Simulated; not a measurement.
## BaTe: a failed or faulty run and its cure

System: BaTe (2 atoms in the cell).
Method of run 1: DFT, PBE, plane waves, PAW, no spin polarisation.

The structure was built on a prototype by a generator. Some settings of this run were made unusual or wrong on purpose. The geometry comes from this level: r2SCAN. Text and figures count atoms from 1; the logs count them from 0 in places.

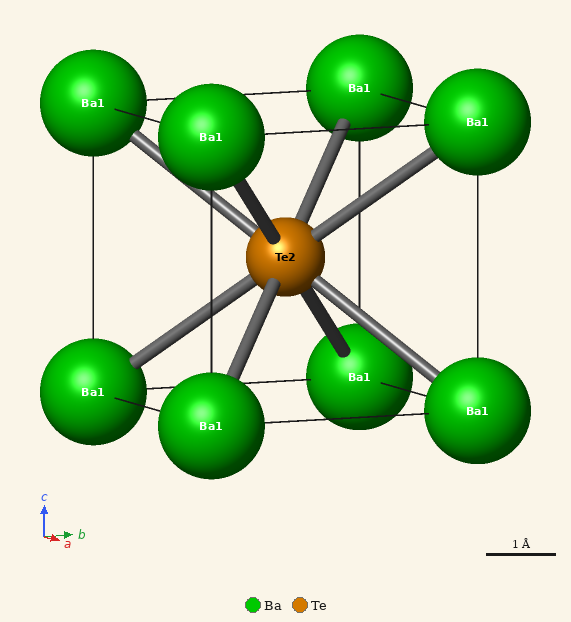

Figure 1. The structure (ball-and-stick view of the cell of the calculation, seen slightly off an axis; atoms are numbered from 1 in the order of the input). Near neighbours in the crystal (not all of them lie inside the picture): Ba has 8 Te at 3.68 Å; Te has 8 Ba at 3.68 Å.

**Input, run 1**
```yaml
crystal:
  lattice:
    - [4.2448181589, 0.0, 0.0]
    - [0.0, 4.2448181589, 0.0]
    - [0.0, 0.0, 4.2448181589]
  atoms:
    - { symbol: Ba, position: [0.0, 0.0, 0.0] }
    - { symbol: Te, position: [0.5, 0.5, 0.5] }
kpoints:
  mp_grid: { grid: [4, 4, 4] }
hamiltonian:
  xc: pbe
scf:
  occupations: { method: fixed }
  n_extra_bands: 4
  max_iter: 56
output:
  forces: true
  stress: true
  eigenvalues: true
basis:
  ecutwfc: 80
```

Command:
```bash
dft run input.yaml --threads 4 --pin off --max-ram 3686MiB --backend cpu --events-out ev --progress --plain --runs-dir out
```

Hardware: 4 threads of an x86-64 CPU, shared host.

**Output, shortened to warnings, some set-up lines, iterations and results (run 1)**
```
Warning: basis.ecutwfc = 80 eV is below the records' recommended 420 eV, and the density's cutoff is lower with it unless basis.ecutrho_ratio is high enough to keep the records' density cutoff: compare with a run at a higher cutoff
Basis set: ecut = 80 eV, 123 PW (Γ), exchange–correlation on 30×30×30 points (8 copies of the dense FFT grid, shifted against one another)
Symmetry: 48 space group operations
k-points: 10 of 64
Initial density: superposition of atomic densities (neutral atoms: chi_scale 0, normalization atom), corrected by the library's trained network
[...]
SCF iter   1: F=—  HF=-12626.912514 eV  |F-HF|=—  |Δ(HF+E_count)|=         —  Δρ=6.70e-1  dr2=2.71e2  ethr=1.77e-3  ⟨swp⟩=5.0  Hψ=775  notcnv=0  defer=8
SCF iter   2: F=—  HF=-12492.742294 eV  |F-HF|=—  |Δ(HF+E_count)|=    1.34e2  Δρ=3.22e-1  dr2=4.47e1  ethr=1.77e-3  ⟨swp⟩=3.6  Hψ=556  notcnv=0  defer=9
SCF iter   3: F=—  HF=-12468.121351 eV  |F-HF|=—  |Δ(HF+E_count)|=    2.46e1  Δρ=6.27e-2  dr2=1.99e0  ethr=1.77e-3  ⟨swp⟩=3.4  Hψ=555  notcnv=0  defer=8
SCF iter   4: F=—  HF=-12466.913432 eV  |F-HF|=—  |Δ(HF+E_count)|=    1.21e0  Δρ=9.36e-3  dr2=1.21e-1  ethr=1.77e-3  ⟨swp⟩=2.2  Hψ=381  notcnv=0  defer=16
SCF iter   5: F=—  HF=-12466.867038 eV  |F-HF|=—  |Δ(HF+E_count)|=   4.64e-2  Δρ=4.81e-3  dr2=4.42e-2  ethr=4.64e-4  ⟨swp⟩=1.8  Hψ=264  notcnv=0  defer=14
SCF iter   6: F=—  HF=-12466.844758 eV  |F-HF|=—  |Δ(HF+E_count)|=   2.23e-2  Δρ=1.33e-3  dr2=1.42e-3  ethr=1.70e-4  ⟨swp⟩=3.0  Hψ=289  notcnv=0  defer=19
SCF iter   7: F=—  HF=-12466.844483 eV  |F-HF|=—  |Δ(HF+E_count)|=   2.75e-4  Δρ=3.53e-4  dr2=1.25e-4  ethr=5.47e-6  ⟨swp⟩=2.0  Hψ=268  notcnv=0  defer=18
SCF iter   8: F=—  HF=-12466.844465 eV  |F-HF|=—  |Δ(HF+E_count)|=   1.87e-5  Δρ=3.60e-5  dr2=1.07e-6  ethr=4.81e-7  ⟨swp⟩=2.2  Hψ=223  notcnv=0  defer=7
SCF iter   9: F=—  HF=-12466.857918 eV  |F-HF|=—  |Δ(HF+E_count)|=   1.35e-2  Δρ=4.65e-5  dr2=2.63e-6  ethr=3.85e-10  ⟨swp⟩=7.3  Hψ=936  notcnv=0
SCF iter  10: F=—  HF=-12466.857919 eV  |F-HF|=—  |Δ(HF+E_count)|=   4.54e-7  Δρ=2.63e-5  dr2=8.25e-7  ethr=4.12e-9  ⟨swp⟩=2.1  Hψ=216  notcnv=0
SCF iter  11: F=-12466.857919 eV  HF=-12466.857919 eV  |F-HF|=9.53e-10  |Δ(HF+E_count)|=   3.32e-7  Δρ=1.36e-6  dr2=2.22e-9  ethr=3.85e-10  ⟨swp⟩=3.0  Hψ=681  notcnv=0
SCF 1 converged in 11 iterations: F = -12466.857919 eV  dr2 = 2.22e-9
SCF converged after 11 iterations
Free energy (F): -12466.857919 eV
Harris-Foulkes:  -12466.857919 eV  (|F-HF|=9.53e-10)
Internal energy: -12466.857919 eV  (E = F + TS)
E sigma→0 (E₀):  -12466.857919 eV
Fermi energy:    2.955990 eV
--- Per-component energies (eV) ---
  E_band       = -190.391396
  E_kinetic    = 612.279945
  E_local      = -1405.948151  (includes V_loc(G=0)·N_el)
  E_nonlocal   = -59.000610
  E_hartree    = 619.370500
  E_xc         = -393.702486
  E_vxc        = -367.505612  (∫ρ·V_xc dr)
  E_paw        = -9691.282346  (= ΣΔE_a)
  E_vpaw       = -208.882651  (= ΣTr[D̂ρ^β])
  E_aug_tail   = -0.073587  (compensation charges beyond the density's cutoff)
  E_ewald      = -2148.501184
  E_smearing   = -0.000000  (= −TS)
  E_closure    = -0.000000  (closes the sum)
  Σ components = -12466.857919   (vs F -12466.857919, Δ=0.00e0)
--- Forces (eV/Å), atoms counted from 1 ---
  atom   1  Ba    -0.00000000     0.00000000     0.00000000
  atom   2  Te     0.00000000    -0.00000000     0.00000000
  max |Σ_I F_I| component: 3.94e-29 eV/Å
--- Stress (GPa, compression-positive) ---
      -39.814006       0.000000       0.000000
        0.000000     -39.814006       0.000000
        0.000000       0.000000     -39.814006
  P = ⅓ Tr σ = -39.8140 GPa (-398.140 kbar)
```

### Diagnose this run and give a change of the input that cures it.

Some settings of this run were drawn to be unusual or wrong. It converged; results that depend on the unusual settings are not reference values. The program warns: the cutoff is below the recommended one.

A run of the same system that converges differs from this input as follows (lines with − go, lines with + come):
```diff
-  max_iter: 56
-basis:
-  ecutwfc: 80
```

**Output, shortened to warnings, some set-up lines, iterations and results (run 2)**
```
Basis set: ecut = 420 eV, 1503 PW (Γ), exchange–correlation on 60×60×60 points (8 copies of the dense FFT grid, shifted against one another)
Symmetry: 48 space group operations
k-points: 10 of 64
Initial density: superposition of atomic densities (neutral atoms: chi_scale 0, normalization atom), corrected by the library's trained network
[...]
SCF iter   1: F=—  HF=-12932.771474 eV  |F-HF|=—  |Δ(HF+E_count)|=         —  Δρ=1.33e-3  dr2=2.18e-3  ethr=1.77e-3  ⟨swp⟩=5.8  Hψ=833  notcnv=0  defer=16
SCF iter   2: F=—  HF=-12932.772437 eV  |F-HF|=—  |Δ(HF+E_count)|=   9.63e-4  Δρ=6.64e-4  dr2=2.29e-4  ethr=8.38e-6  ⟨swp⟩=2.8  Hψ=385  notcnv=0  defer=18
SCF iter   3: F=—  HF=-12932.773032 eV  |F-HF|=—  |Δ(HF+E_count)|=   5.95e-4  Δρ=3.03e-4  dr2=4.92e-5  ethr=8.82e-7  ⟨swp⟩=2.3  Hψ=297  notcnv=0  defer=18
SCF iter   4: F=—  HF=-12932.773183 eV  |F-HF|=—  |Δ(HF+E_count)|=   1.51e-4  Δρ=5.12e-5  dr2=2.01e-6  ethr=1.89e-7  ⟨swp⟩=2.0  Hψ=262  notcnv=0  defer=18
SCF iter   5: F=-12932.773186 eV  HF=-12932.773186 eV  |F-HF|=6.12e-8  |Δ(HF+E_count)|=   3.56e-6  Δρ=1.10e-5  dr2=9.66e-8  ethr=7.72e-9  ⟨swp⟩=2.0  Hψ=265  notcnv=0  defer=18
SCF iter   6: F=-12932.773186 eV  HF=-12932.773186 eV  |F-HF|=4.73e-10  |Δ(HF+E_count)|=   1.02e-7  Δρ=1.00e-6  dr2=9.45e-10  ethr=3.72e-10  ⟨swp⟩=9.3  Hψ=1312  notcnv=0
SCF 1 converged in 6 iterations: F = -12932.773186 eV  dr2 = 9.45e-10
SCF converged after 6 iterations
Free energy (F): -12932.773186 eV
Harris-Foulkes:  -12932.773186 eV  (|F-HF|=4.73e-10)
Internal energy: -12932.773186 eV  (E = F + TS)
E sigma→0 (E₀):  -12932.773186 eV
Fermi energy:    8.527146 eV
--- Per-component energies (eV) ---
  E_band       = -297.825860
  E_kinetic    = 349.489731
  E_local      = -1660.970244  (includes V_loc(G=0)·N_el)
  E_nonlocal   = -253.009078
  E_hartree    = 962.306670
  E_xc         = -293.324319
  E_vxc        = -241.083034  (∫ρ·V_xc dr)
  E_paw        = -9888.764577  (= ΣΔE_a)
  E_vpaw       = -416.865618  (= ΣTr[D̂ρ^β])
  E_aug_tail   = -0.000185  (compensation charges beyond the density's cutoff)
  E_ewald      = -2148.501184
  E_smearing   = -0.000000  (= −TS)
  E_closure    = -0.000000  (closes the sum)
  Σ components = -12932.773186   (vs F -12932.773186, Δ=0.00e0)
--- Forces (eV/Å), atoms counted from 1 ---
  atom   1  Ba    -0.00000000     0.00000000     0.00000000
  atom   2  Te     0.00000000     0.00000000     0.00000000
  max |Σ_I F_I| component: 4.40e-30 eV/Å
--- Stress (GPa, compression-positive) ---
        0.115120       0.000000       0.000000
        0.000000       0.115120      -0.000000
        0.000000      -0.000000       0.115120
  P = ⅓ Tr σ = 0.1151 GPa (1.151 kbar)
```

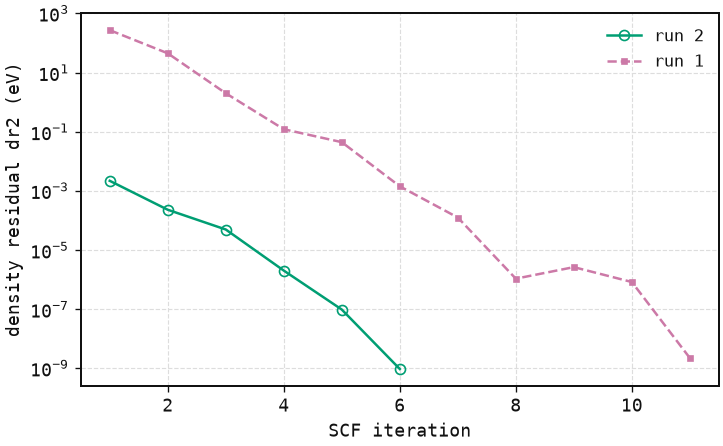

Figure 2. Convergence of the two runs: density residual dr2 against the SCF iteration. Run 2 takes 6 iterations in all, and run 1 takes 11.

**The two runs side by side**

| quantity | run 1 | run 2 |
| --- | --- | --- |
| outcome | converged | converged |
| free energy per atom (eV) | −6233.4290 | −6466.3866 |
| gap on the mesh (eV) | 7.26 | 0.84 |
| pressure (GPa) | −39.81 | 0.12 |
| largest force (eV/Å) | 0.000 | 0.000 |
| SCF iterations | 11 | 6 |
| irreducible k-points | 10 | 10 |
| plane waves at Γ | 123 | 1503 |
| wall time (shared host) | 0.88 s | 1.6 s |

The free energy of run 2 is 232957.6 meV per atom lower, which comes mainly from the change of cutoff or grids; a solver setting shouldn't move a converged energy. The gap on the mesh goes from 7.26 to 0.84 eV. The pressure goes from −39.81 to 0.12 GPa. More plane waves can only lower the energy of a fixed Hamiltonian, so the higher cutoff gives the lower value. The lower cutoff gives the lower pressure, as an incomplete plane-wave basis does (Pulay stress). The SCF takes 6 iterations against 11. The plane waves at Γ go from 123 to 1503.
